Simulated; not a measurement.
# Run report: Cu, single-point calculation

Cu (P6₃/mmc, 8 atoms in the cell), set up with DFT, PBEsol, plane waves, PAW.

The structure was built on a prototype by a generator; it need not be a known phase.

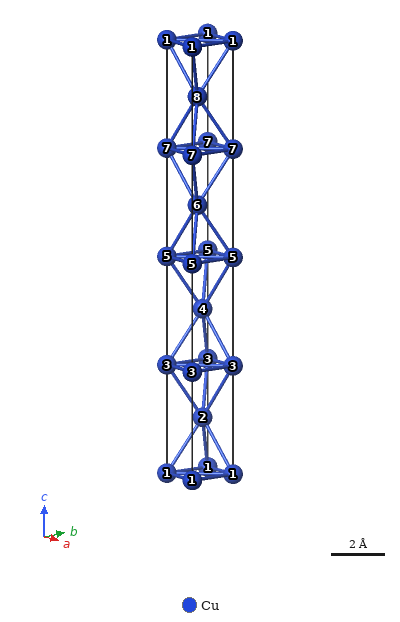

Fig. 1: The structure (ball-and-stick view of the cell of the calculation, seen slightly off an axis; atoms are numbered from 1 in the order of the input).

### The input
```yaml
crystal:
  lattice:
    - [2.5189352313, 0.0, 0.0]
    - [-1.2594676157, 2.1814619008, 0.0]
    - [0.0, 0.0, 16.4856075072]
  atoms:
    - { symbol: Cu, position: [0.0, 0.0, 0.0], spin: 2.0 }
    - { symbol: Cu, position: [0.3333333333, 0.6666666667, 0.1247918433] }
    - { symbol: Cu, position: [0.0, 0.0, 0.25] }
    - { symbol: Cu, position: [0.3333333333, 0.6666666667, 0.3752081567] }
    - { symbol: Cu, position: [0.0, 0.0, 0.5] }
    - { symbol: Cu, position: [0.6666666667, 0.3333333333, 0.6247918433] }
    - { symbol: Cu, position: [0.0, 0.0, 0.75] }
    - { symbol: Cu, position: [0.6666666667, 0.3333333333, 0.8752081567] }
basis:
  ecutwfc: 420
kpoints:
  mp_grid: { grid: [18, 18, 3] }
hamiltonian:
  xc: pbesol
scf:
  occupations: { method: gaussian, width: 0.1 }
  max_iter: 75
output:
  forces: true
  eigenvalues: true
  stress: true
```

Machine: 1 thread of Arm Neoverse V1, 24 GiB of memory available, shared host.

Launched with:
```bash
dft run input.yaml --threads 1 --pin off --max-ram 2560MiB --backend cpu --events-out ev --progress --plain --runs-dir out
```

### Output
```
Error: inconsistent input (magnetization.spin_polarized): false but per-atom `spin:`, `per_species`, `initial_magnetization`, `magnetic_field`, or `spin_locking` is set
```

### What the run reported

```json
{"quantity": "outcome", "value": "refused by the program"}
{"quantity": "space group (tolerance 0.01 Å)", "value": "P6₃/mmc (194)"}
```

### What went wrong

The input was spoiled on purpose: a moment without spin polarisation (`magnetization` and `crystal.atoms[0].spin`). The program refused the input: “inconsistent input (magnetization.spin_polarized): false but per-atom `spin:`, `per_species`, `initial_magnetization`, `magnetic_field`, or `spin_locking` is set”

The run behind this (8 atoms in its input) lasted 0.03 s of wall time on one thread of Arm Neoverse V1. The machine was shared, and the program was a development build.
